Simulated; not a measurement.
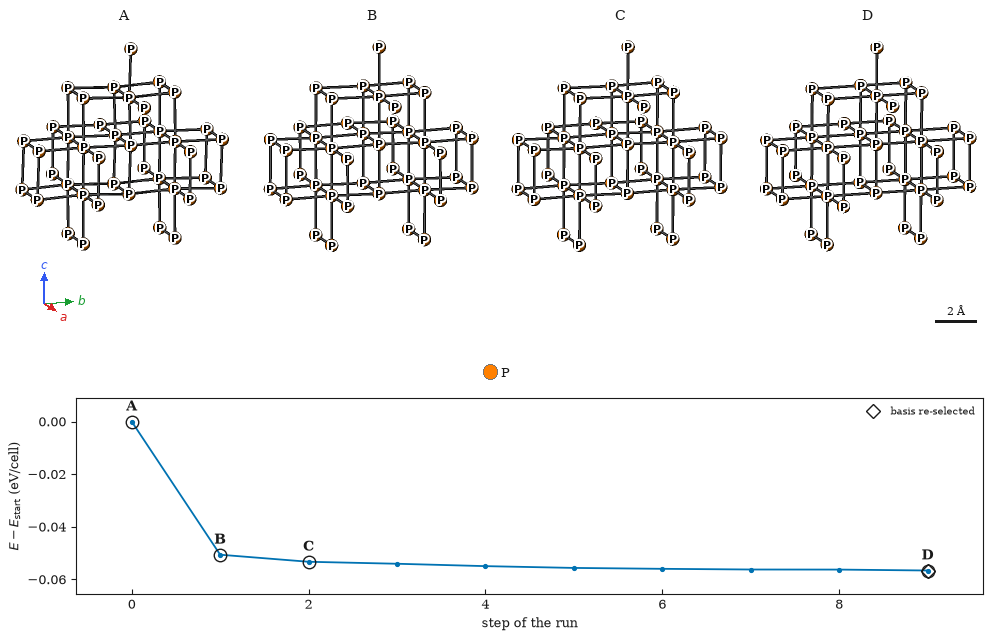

Frames of a relaxation of crystalline P (a generated structure, set up in P1) (coarse preliminary run), marked on the history of the run. Style: ball-and-stick. Shown: the cell of the calculation, slightly off an axis.

The calculation used an electronic-structure code, DFT PBE, scalar-relativistic, plane waves, PAW.

Input
```yaml
crystal:
  lattice:
    - [0.0393770038, -2.4561696174, -0.0080506549]
    - [-4.8023042488, 0.0787540076, 0.0299385722]
    - [0.0299385722, -0.0161013098, -4.8858028208]
  atoms:
    - { symbol: P, position: [0.0071264946, -0.0081443898, 0.0156008616] }
    - { symbol: P, position: [0.0010717566, -0.0010831617, 0.5030556991] }
    - { symbol: P, position: [0.9745217704, 0.4990344894, 0.9864289623] }
    - { symbol: P, position: [1.0172799784, 0.510193062, 0.494914477] }
basis:
  ecutwfc: 420
kpoints:
  mp_grid: { grid: [8, 4, 4] }
hamiltonian:
  xc: pbe
scf:
  occupations: { method: gaussian, width: 0.2 }
  lower_state_search: "off"
output:
  forces: true
  stress: true
  eigenvalues: true
relax:
  adjacent_minimum: "off"
  f_tol: 0.025
  max_steps: 60
  cell: { stress_tol: 0.25 }
```

Command:
```bash
dft run input.yaml --threads 1 --pin off --max-ram 2560MiB --backend cpu --events-out ev --progress --plain --runs-dir out
```

### What happens along the run?

P3 moves most relative to the cell: 0.10 Å roughly along [2 1 1]. The volume changes by +1.9 %, with a 2.456 → 2.453 Å (−0.1 %), b 4.803 → 4.879 Å (+1.6 %), c 4.886 → 4.906 Å (+0.4 %), α 90.7° → 90.0°, β 89.6° → 90.0°, γ 91.9° → 90.0°. Among the contacts that change: P1–P3 2.446 → 2.531 Å, P2–P4 2.456 → 2.531 Å, P1–P2 2.381 → 2.455 Å, P1–P2 (another image) 2.505 → 2.451 Å. Among the angles between lasting bonds that change: P3–P1–P3 172.2° → 179.9°, P3–P4–P3 174.5° → 180.0°, P1–P3–P4 95.2° → 90.0°. The space group (tolerance 0.01 Å) goes from P1 (No. 1) to P4/mmm (No. 123). After 8 accepted moves (9 points after the start) the energy has fallen by 56.6 meV per cell of the calculation. The largest force component goes from 0.28 to 0.0014 eV/Å. The pressure goes from 2.10 to 0.13 GPa. The SCF was repeated once at an unchanged geometry on a basis and grid sized afresh for the cell, which shifted the energy by 0.3 meV per cell of the calculation at most. The run took 60 s on 1 thread of Arm Neoverse V2, with other jobs on the host, peak memory 0.35 GiB. Energy changes below include the shifts from bases selected anew. From step 0 to 1: P3 moves most (0.08 Å), volume +1.4 %, energy −50.6 meV per cell of the calculation. From step 1 to 2: volume +0.3 %, energy −2.7 meV per cell of the calculation. From step 2 to 9: P1 moves most (0.03 Å), volume +0.2 %, energy −3.3 meV per cell of the calculation.
